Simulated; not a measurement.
Given this structure, the input geometry of an electronic-structure calculation (not necessarily at equilibrium); the starting structure was generated, so it need not be a known form of this composition, written in its standard cell:

```xyz
8
Lattice="3.7120 0.0000 0.0000 0.0000 3.7120 0.0000 0.0000 0.0000 3.7120" Properties=species:S:1:pos:R:3 pbc="T T T"
B     0.0000    0.0000    0.0000
B     1.8560    1.8560    1.8560
B     0.9280    0.0000    1.8560
B     2.7840    0.0000    1.8560
B     1.8560    0.9280    0.0000
B     1.8560    2.7840    0.0000
B     0.0000    1.8560    0.9280
B     0.0000    1.8560    2.7840
```

### Predict the [111] zone-axis pattern (120 kV, kinematic, B = 0.3 Å²).

The spots form a hexagonal net with both shortest vectors at d = 2.62 Å, 60.0° apart. They are 0 -1 1 (itself too weak to see) and 1 -1 0 (itself too weak to see). The pattern has symmetry 6mm. Reflections such as 0 1 -1, 1 -1 0, 1 0 -1 are allowed by the space group alone, but for these atoms absent or too weak to see.

Strongest reflections with d > 0.81 Å, one of each family (|F|² from tabulated Gaussian fits of the electron scattering factors, times a small damping for the curvature of the Ewald sphere):

| hkl | d (Å) | I (strongest = 100) |
| --- | --- | --- |
| 2 -1 -1 | 1.515 | 100 |
| 3 -1 -2 | 0.992 | 20 |

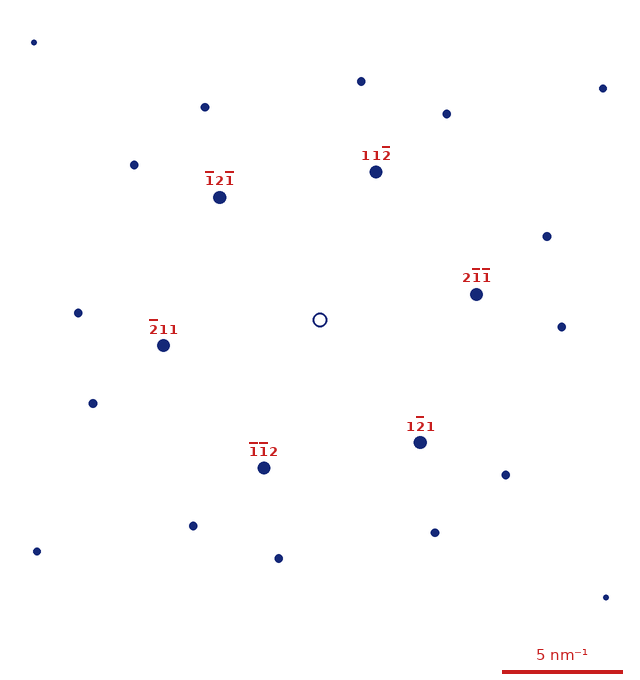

Calculated pattern, seen from the source side with [111] pointing towards the source.

Cost: the calculation behind this (8 atoms in its input) needed 1.2 s (wall time) on 4 threads of Arm Neoverse N1, with a peak memory of 0.32 GiB. Command: `dft run input.yaml --threads 4 --pin off --max-ram 8192MiB --backend cpu --events-out ev --progress --plain --runs-dir out`. The host was shared with other jobs. The program was a development build.
